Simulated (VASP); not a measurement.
# AlN: band-structure calculation

AlN (4 atoms in the cell), computed with DFT, PBE, plane waves, PAW (VASP 6.6.1).

The structure was built on a prototype by a generator. The geometry comes from this level: r2SCAN (a point of a series of strains). It belongs to a series of runs on one base structure; here: uniaxial_z strain +2.0%.

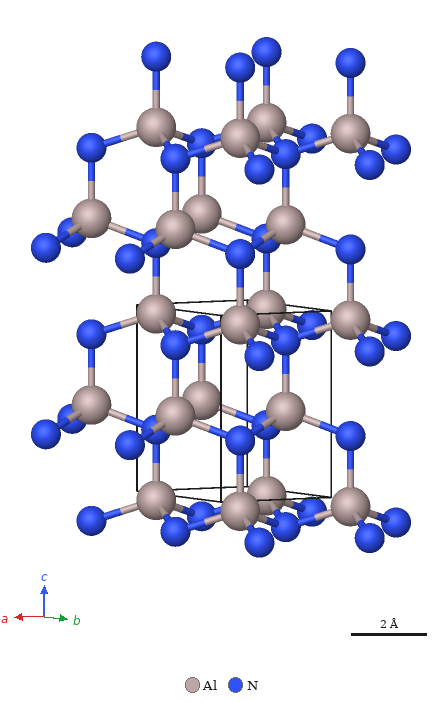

*The input geometry (ball-and-stick view of the cell of the calculation, repeated 2 × 2 × 2, seen at an oblique angle; bonded neighbours outside the cell are drawn too).*

## INCAR
```
ENCUT = 520.000000
SIGMA = 0.020000
EDIFF = 1.00e-07
GGA = PE
PREC = Accurate
IBRION = -1
ISIF = 2
ISMEAR = -1
NBANDS = 16
NELM = 120
NSW = 0
LASPH = .TRUE.
LCHARG = .FALSE.
LWAVE = .FALSE.
LREAL = .FALSE.
```

## KPOINTS
```
KPOINTS created by Atomic Simulation Environment
0
Gamma
12 12 6
0 0 0
```

## KPOINTS_OPT
```
special points
6
Reciprocal
0.0000000000 0.0000000000 0.0000000000 1
0.5000000000 0.0000000000 0.0000000000 1
0.3333333333 0.3333333333 0.0000000000 1
0.0000000000 0.0000000000 0.5000000000 1
0.5000000000 0.0000000000 0.5000000000 1
0.3333333333 0.3333333333 0.5000000000 1
```

## POSCAR
```
Al N
 1.0000000000000000
     3.1066937601931870    0.0000000000000000    0.0000000000000000
    -1.5533468800965935    2.6904757181059007    0.0000000000000000
     0.0000000000000000    0.0000000000000000    5.0781633829999997
 Al  N
   2   2
Cartesian
  0.0000000000000001  1.7936504787372671 -0.0082609380124685
  1.5533468800965935  0.8968252393686336  2.5308207534875318
  0.0000000000000001  1.7936504787372671  1.9125722066374686
  1.5533468800965935  0.8968252393686336  4.4516538981374687
```

Run as:
```bash
mpirun -np 1 vasp_std
```

## OSZICAR
```
N       E                     dE             d eps       ncg     rms          rms(c)
DAV:   1     0.395342855648E+02    0.39534E+02   -0.73193E+03  2440   0.894E+02
DAV:   2    -0.310480549960E+02   -0.70582E+02   -0.65121E+02  3400   0.186E+02
DAV:   3    -0.344430081413E+02   -0.33950E+01   -0.33871E+01  3080   0.422E+01
DAV:   4    -0.344640957556E+02   -0.21088E-01   -0.21086E-01  3000   0.371E+00
DAV:   5    -0.344643739659E+02   -0.27821E-03   -0.27821E-03  3104   0.433E-01    0.121E+01
DAV:   6    -0.297563364858E+02    0.47080E+01   -0.10756E+01  2928   0.236E+01    0.413E+00
DAV:   7    -0.297830648450E+02   -0.26728E-01   -0.66517E-01  2608   0.571E+00    0.293E+00
DAV:   8    -0.297755943250E+02    0.74705E-02   -0.62496E-02  2728   0.229E+00    0.605E-01
DAV:   9    -0.297704091551E+02    0.51852E-02   -0.12534E-02  3264   0.821E-01    0.250E-01
DAV:  10    -0.297710438076E+02   -0.63465E-03   -0.23659E-03  2632   0.304E-01    0.136E-01
DAV:  11    -0.297709570067E+02    0.86801E-04   -0.18565E-04  2880   0.104E-01    0.338E-02
DAV:  12    -0.297709600815E+02   -0.30748E-05   -0.12074E-05  2728   0.277E-02    0.717E-03
DAV:  13    -0.297709598684E+02    0.21315E-06   -0.43102E-06  2920   0.159E-02    0.542E-03
DAV:  14    -0.297709598758E+02   -0.74161E-08   -0.33663E-07  2808   0.491E-03
   1 F= -.29770960E+02 E0= -.29770960E+02  d E =-.651214E-12
       N       E                     dE             ncg
DAV:   1     0.243625886006E+04   -0.23379E+04      192
DAV:   2     0.204298578161E+04   -0.39327E+03      280
DAV:   3     0.202607546987E+04   -0.16910E+02      232
DAV:   4     0.202596640038E+04   -0.10907E+00      232
DAV:   5     0.202596476358E+04   -0.16368E-02      240
DAV:   6     0.202596472583E+04   -0.37748E-04      224
DAV:   7     0.202596472479E+04   -0.10381E-05      232
DAV:   8     0.202596472477E+04   -0.28396E-07      208
```

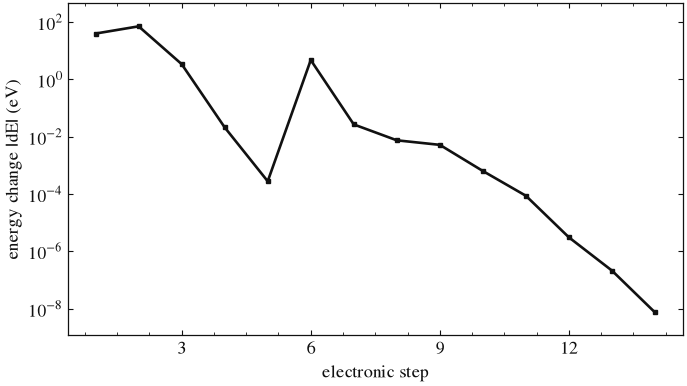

*Convergence of the self-consistent field: energy change |dE| against the electronic step.*

It takes 14 electronic steps. The density is held fixed in the first few steps, and dE rises again when its update begins.

## Parts of OUTCAR
```
k-points           NKPTS =     76   k-points in BZ     NKDIM =     76   number of bands    NBANDS=     16

   NELECT =      16.0000    total number of electrons

   dimension x,y,z NGX =    24 NGY =   24 NGZ =   40
   dimension x,y,z NGXF=    48 NGYF=   48 NGZF=   80

  energy-cutoff  :      520.00
  volume of cell :       42.45
      direct lattice vectors                 reciprocal lattice vectors
     3.106693760  0.000000000  0.000000000     0.321885605  0.185840741  0.000000000
    -1.553346880  2.690475718  0.000000000     0.000000000  0.371681481  0.000000000
     0.000000000  0.000000000  5.078163383     0.000000000  0.000000000  0.196921588

 k-points in reciprocal lattice and weights: KPOINTS created by Atomic Simulation Env
   0.00000000  0.00000000  0.00000000       0.001
   0.08333333  0.00000000  0.00000000       0.007
   0.16666667  0.00000000  0.00000000       0.007
   0.25000000  0.00000000  0.00000000       0.007
   0.33333333  0.00000000  0.00000000       0.007
   0.41666667  0.00000000  0.00000000       0.007
   0.50000000  0.00000000  0.00000000       0.003
   0.08333333  0.08333333  0.00000000       0.007
   0.16666667  0.08333333  0.00000000       0.014
   0.25000000  0.08333333  0.00000000       0.014
   0.33333333  0.08333333  0.00000000       0.014
   0.41666667  0.08333333  0.00000000       0.014
   0.16666667  0.16666667  0.00000000       0.007
   0.25000000  0.16666667  0.00000000       0.014
   0.33333333  0.16666667  0.00000000       0.014
   0.41666667  0.16666667  0.00000000       0.007
   0.25000000  0.25000000  0.00000000       0.007
   0.33333333  0.25000000  0.00000000       0.014
   0.33333333  0.33333333  0.00000000       0.002
   0.00000000  0.00000000  0.16666667       0.002
   0.08333333  0.00000000  0.16666667       0.014
   0.16666667  0.00000000  0.16666667       0.014
   0.25000000  0.00000000  0.16666667       0.014
   0.33333333  0.00000000  0.16666667       0.014
   0.41666667  0.00000000  0.16666667       0.014
   0.50000000  0.00000000  0.16666667       0.007
   0.08333333  0.08333333  0.16666667       0.014
   0.16666667  0.08333333  0.16666667       0.028
   0.25000000  0.08333333  0.16666667       0.028
   0.33333333  0.08333333  0.16666667       0.028
   0.41666667  0.08333333  0.16666667       0.028
   0.16666667  0.16666667  0.16666667       0.014
   0.25000000  0.16666667  0.16666667       0.028
   0.33333333  0.16666667  0.16666667       0.028
   0.41666667  0.16666667  0.16666667       0.014
   0.25000000  0.25000000  0.16666667       0.014
   0.33333333  0.25000000  0.16666667       0.028
   0.33333333  0.33333333  0.16666667       0.005
   0.00000000  0.00000000  0.33333333       0.002
   0.08333333  0.00000000  0.33333333       0.014
   0.16666667  0.00000000  0.33333333       0.014
   0.25000000  0.00000000  0.33333333       0.014
   0.33333333  0.00000000  0.33333333       0.014
   0.41666667  0.00000000  0.33333333       0.014
   0.50000000  0.00000000  0.33333333       0.007
   0.08333333  0.08333333  0.33333333       0.014
   0.16666667  0.08333333  0.33333333       0.028
   0.25000000  0.08333333  0.33333333       0.028
   0.33333333  0.08333333  0.33333333       0.028
   0.41666667  0.08333333  0.33333333       0.028
   0.16666667  0.16666667  0.33333333       0.014
   0.25000000  0.16666667  0.33333333       0.028
   0.33333333  0.16666667  0.33333333       0.028
   0.41666667  0.16666667  0.33333333       0.014
   0.25000000  0.25000000  0.33333333       0.014
   0.33333333  0.25000000  0.33333333       0.028
   0.33333333  0.33333333  0.33333333       0.005
   0.00000000  0.00000000  0.50000000       0.001
   0.08333333  0.00000000  0.50000000       0.007
   0.16666667  0.00000000  0.50000000       0.007
   0.25000000  0.00000000  0.50000000       0.007
   0.33333333  0.00000000  0.50000000       0.007
   0.41666667  0.00000000  0.50000000       0.007
   0.50000000  0.00000000  0.50000000       0.003
   0.08333333  0.08333333  0.50000000       0.007
   0.16666667  0.08333333  0.50000000       0.014
   0.25000000  0.08333333  0.50000000       0.014
   0.33333333  0.08333333  0.50000000       0.014
   0.41666667  0.08333333  0.50000000       0.014
   0.16666667  0.16666667  0.50000000       0.007
   0.25000000  0.16666667  0.50000000       0.014
   0.33333333  0.16666667  0.50000000       0.014
   0.41666667  0.16666667  0.50000000       0.007
   0.25000000  0.25000000  0.50000000       0.007
   0.33333333  0.25000000  0.50000000       0.014
   0.33333333  0.33333333  0.50000000       0.002

 E-fermi :   6.3249

 k-point     1 :       0.0000    0.0000    0.0000
  band No.  band energies     occupation
      1      -9.0904      2.00000
      2      -7.0761      2.00000
      3       0.0020      2.00000
      4       5.2465      2.00000
      5       5.2465      2.00000
      6       5.8376      2.00000
      7       5.8376      2.00000
      8       5.8772      2.00000
      9      10.0358      0.00000
     10      12.7076      0.00000
     11      16.3370      0.00000
     12      17.2321      0.00000
     13      17.2321      0.00000
     14      18.5487      0.00000
     15      19.1106      0.00000
     16      19.1106      0.00000

 k-point     2 :       0.0833    0.0000    0.0000
  band No.  band energies     occupation
      1      -9.0020      2.00000
      2      -7.0235      2.00000
      3       0.1081      2.00000
      4       4.8291      2.00000
      5       5.1311      2.00000
      6       5.4140      2.00000
      7       5.8203      2.00000
      8       5.8450      2.00000
      9      10.4553      0.00000
     10      13.0800      0.00000
     11      15.9917      0.00000
     12      16.6172      0.00000
     13      17.4852      0.00000
     14      18.5708      0.00000
     15      18.9134      0.00000
     16      19.1665      0.00000

 k-point     3 :       0.1667    0.0000    0.0000
  band No.  band energies     occupation
      1      -8.7445      2.00000
      2      -6.8791      2.00000
      3       0.4209      2.00000
      4       3.8116      2.00000
      5       4.5244      2.00000
      6       4.8593      2.00000
      7       5.7292      2.00000
      8       5.7435      2.00000
      9      11.3065      0.00000
     10      13.7758      0.00000
     11      15.0101      0.00000
     12      15.7907      0.00000
     13      18.1264      0.00000
     14      18.1331      0.00000
     15      18.3328      0.00000
     16      18.7776      0.00000

 k-point     4 :       0.2500    0.0000    0.0000
  band No.  band energies     occupation
      1      -8.3441      2.00000
      2      -6.6849      2.00000
      3       0.9213      2.00000
      4       2.6268      2.00000
      5       3.5471      2.00000
      6       4.5462      2.00000
      7       5.4912      2.00000
      8       5.6100      2.00000
      9      12.0408      0.00000
     10      13.5834      0.00000
     11      13.9526      0.00000
     12      16.0379      0.00000
     13      17.5354      0.00000
     14      17.8486      0.00000
     15      17.8857      0.00000
     16      19.3393      0.00000

 k-point     5 :       0.3333    0.0000    0.0000
  band No.  band energies     occupation
      1      -7.8544      2.00000
      2      -6.5160      2.00000
      3       1.5204      2.00000
      4       1.6229      2.00000
      5       2.6733      2.00000
      6       4.2735      2.00000
      7       5.0893      2.00000
      8       5.4658      2.00000
      9      12.1808      0.00000
     10      12.5781      0.00000
     11      13.8146      0.00000
     12      16.2548      0.00000
     13      17.3312      0.00000
     14      17.6170      0.00000
     15      17.8868      0.00000
     16      20.3779      0.00000

 [... the levels of 70 k-points are left out ...]

 k-point    76 :       0.3333    0.3333    0.5000
  band No.  band energies     occupation
      1      -6.5888      2.00000
      2      -6.5888      2.00000
      3       1.2567      2.00000
      4       1.2567      2.00000
      5       2.1962      2.00000
      6       2.1962      2.00000
      7       5.1183      2.00000
      8       5.1183      2.00000
      9      13.2535      0.00000
     10      13.2535      0.00000
     11      13.6376      0.00000
     12      13.6376      0.00000
     13      17.7943      0.00000
     14      17.7943      0.00000
     15      19.7428      0.00000
     16      19.7428      0.00000

  Total        0.6438139      0.6438139     -0.8465181      0.0000000      0.0000000     -0.0000000
  in kB       24.3017038     24.3017038    -31.9530753      0.0000000      0.0000000     -0.0000000
  external PRESSURE =       5.5501108 kB  Pullay stress =       0.0000000 kB

 POSITION                                       TOTAL-FORCE (eV/Angst)
 -----------------------------------------------------------------------------------
      0.00000      1.79365      5.06990         0.000000     -0.000000      0.003167
      1.55335      0.89683      2.53082         0.000000     -0.000000      0.003167
      0.00000      1.79365      1.91257        -0.000000      0.000000     -0.003167
      1.55335      0.89683      4.45165         0.000000     -0.000000     -0.003167
 -----------------------------------------------------------------------------------
    total drift:                               -0.000000     -0.000000      0.001139

  FREE ENERGIE OF THE ION-ELECTRON SYSTEM (eV)
  ---------------------------------------------------
  free  energy   TOTEN  =       -29.7709598758 eV

  energy  without entropy=      -29.7709598758  energy(sigma->0) =      -29.77095988
```

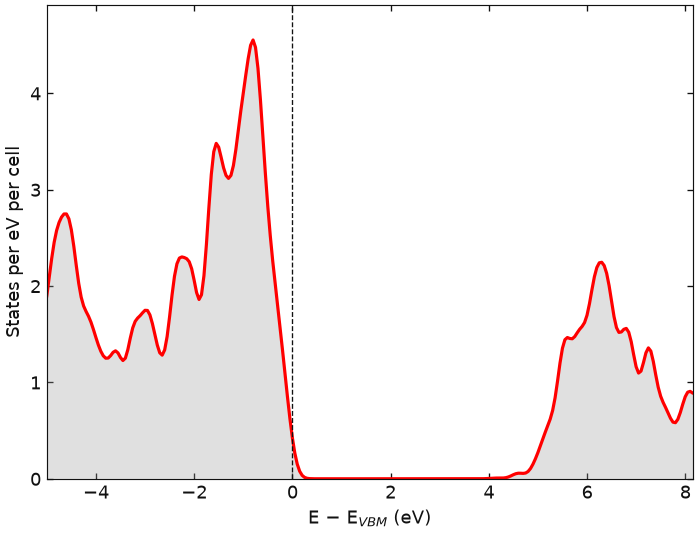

*Density of states (the curve is built from the levels of the k mesh with Gaussians 0.3 eV wide, which also blur the band edges), with energies from the valence-band top.*

There is a gap of 4.16 eV on the k-point mesh. Small ripples come from the finite k-point mesh.

## Results in brief

- outcome: converged
- space group (tolerance 0.01 Å): P6₃mc (186)
- electrons treated: 16
- free energy: −29.7710 eV
- Fermi energy: 6.325 eV
- band gap: 4.16 eV
- pressure: 0.56 GPa
- largest force (length of the vector): 0.003 eV/Å
- hardware: 1 CPU thread, shared host
- wall time: 29 s
- peak memory: 0.18 GiB

Hardware: one MPI rank of Intel Xeon Platinum 8488C. The machine was shared with other jobs.
